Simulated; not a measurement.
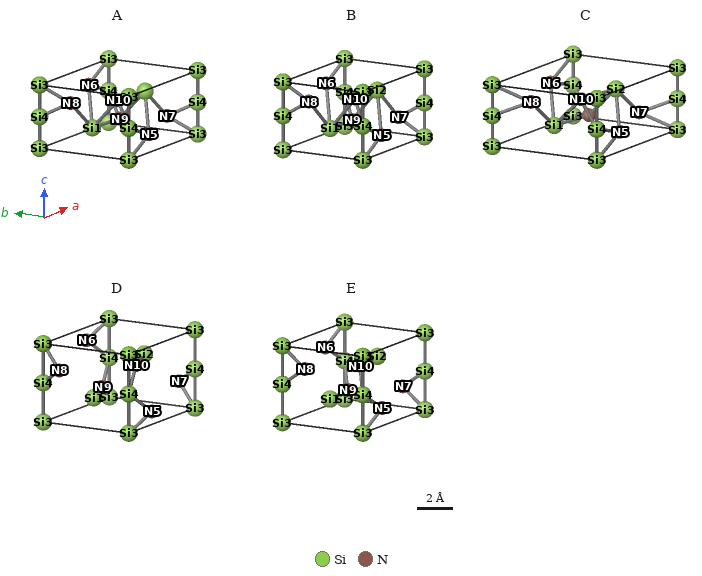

5 geometries from one relaxation of a crystal of Si$_{2}$N$_{3}$ (a generated structure, set up in P6_3/m) (coarse preliminary run), in shuffled order. A ball-and-stick model of the cell of the calculation, seen from a free direction.

These are results of DFT PBE, scalar-relativistic, plane waves, PAW, not measurements. Set-up: plane-wave cutoff 420 eV; k-point mesh 3 × 3 × 4; occupations gaussian; smearing width 0.1 eV; collinear spin; cell and atoms relaxed; force threshold 0.04 eV/Å; at most 70 steps.

Put them in the order of the run, from the start to the converged end.

C, A, B, E, D. They are steps 0, 3, 5, 8, 18, at +2606 meV per atom, +1223 meV per atom, +367 meV per atom, +107 meV per atom relative to the last. The largest moves relative to the cell, 1.23 Å, are those of N5, N6, N7, N8, N9 and N10. N9 goes along +b. Si stays in place. The drawn cell changes as follows: a = b 6.430 → 5.272 Å (−18.0 %), c 3.984 → 5.053 Å (+26.8 %); the volume changes by −14.7 %. Near-neighbour distances that change, for instance: Si1–N10 2.632 → 3.654 Å, Si1–N5 2.510 → 1.656 Å, Si3–N10 2.479 → 1.877 Å, Si3–Si4 1.992 → 2.526 Å. The space group (tolerance 0.01 Å) goes from P6_3/m (No. 176) to P6_3/mmc (No. 194). Over 15 accepted moves (18 points after the start) the energy falls by 2606 meV per atom. The largest force component goes from 1.3 to 0.016 eV/Å. The pressure goes from −23.11 to 0.16 GPa. The line search rejected the trial step at point 13 of the run, counted from 0. At 2 points the geometry stayed and the basis and grid were re-selected for the new cell (energy shift of 33.4 meV per atom at most each time). The program noted that the starting moments weren't kept.

Limits of the set-up: the k-point mesh may be coarse for a cell with partly filled bands.

Cost: the PBE cell relaxation behind this (10 atoms in its input) took 1.8 min of wall time on one thread of Intel Xeon Platinum 8488C (Sapphire Rapids), with a peak memory of 0.49 GiB. Command: `dft run input.yaml --threads 1 --pin off --max-ram 2560MiB --backend cpu --events-out ev --progress --plain --runs-dir out`. The host was shared, so the time is rough. The program was a development build.
